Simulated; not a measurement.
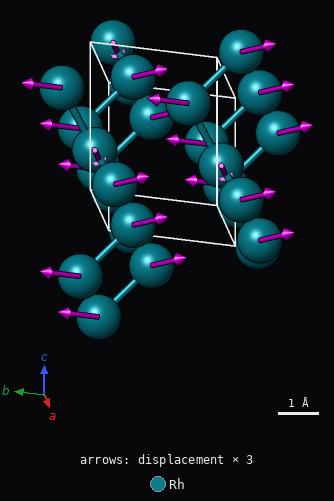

A relaxation of crystalline Rh (built on the trigonal selenium_152 type) (coarse preliminary run). The starting structure is drawn; purple arrows show the displacements (the part carried along by the change of the cell is left out), magnified 3 times.

The picture is a ball-and-stick view of the cell of the calculation, repeated 2 × 1 × 1 with one cell outlined, seen from a free direction.

Case: trigonal selenium type (P3_121, No. 152).

Method: DFT PBEsol, scalar-relativistic, plane waves, PAW.

Input file:
```yaml
crystal:
  lattice:
    - [3.5014185697, 0.0, 0.0]
    - [-1.7507092849, 3.0323174307, 0.0]
    - [0.0, 0.0, 3.9724765768]
  atoms:
    - { symbol: Rh, position: [0.2254, 0.0, 0.3333333333] }
    - { symbol: Rh, position: [0.0, 0.2254, 0.6666666667] }
    - { symbol: Rh, position: [0.7746, 0.7746, 0.0] }
basis:
  ecutwfc: 420
kpoints:
  mp_grid: { grid: [6, 6, 4] }
hamiltonian:
  xc: pbesol
scf:
  occupations: { method: gaussian, width: 0.1 }
  lower_state_search: "off"
output:
  forces: true
  stress: true
  eigenvalues: true
relax:
  adjacent_minimum: "off"
  f_tol: 0.04
  max_steps: 70
  cell: { stress_tol: 0.4 }
```

**Describe the change and its energy.**

The largest moves relative to the cell, 0.39 Å, are those of Rh1, Rh2 and Rh3. Rh3 goes along [−1 −1 0]. The volume changes by +11.0 %, with a = b 3.501 → 3.585 Å (+2.4 %), c 3.972 → 4.205 Å (+5.8 %). Among the contacts that change: Rh1–Rh2 1.903 → 2.499 Å, Rh1–Rh2 (another image) 2.755 → 2.500 Å. Bond angles that change, for instance: Rh2–Rh1–Rh3 103.1° → 88.4°. The space group (tolerance 0.01 Å) goes from P3_121 (No. 152) to R-3m (No. 166). Over 5 accepted moves (6 points after the start) the energy falls by 2926 meV per atom. The largest force component goes from 21 to 0.0057 eV/Å. The pressure goes from 128.57 to −0.33 GPa. At 1 point the geometry stayed and the basis and grid were re-selected for the new cell (energy shift of 1.0 meV per atom at most each time).

Limits of the set-up: the k-point mesh is coarse for a cell with partly filled bands.

The PBEsol cell relaxation behind this (3 atoms in its input) took 9.7 s of wall time on one thread (processor not recorded). The program was a development build.
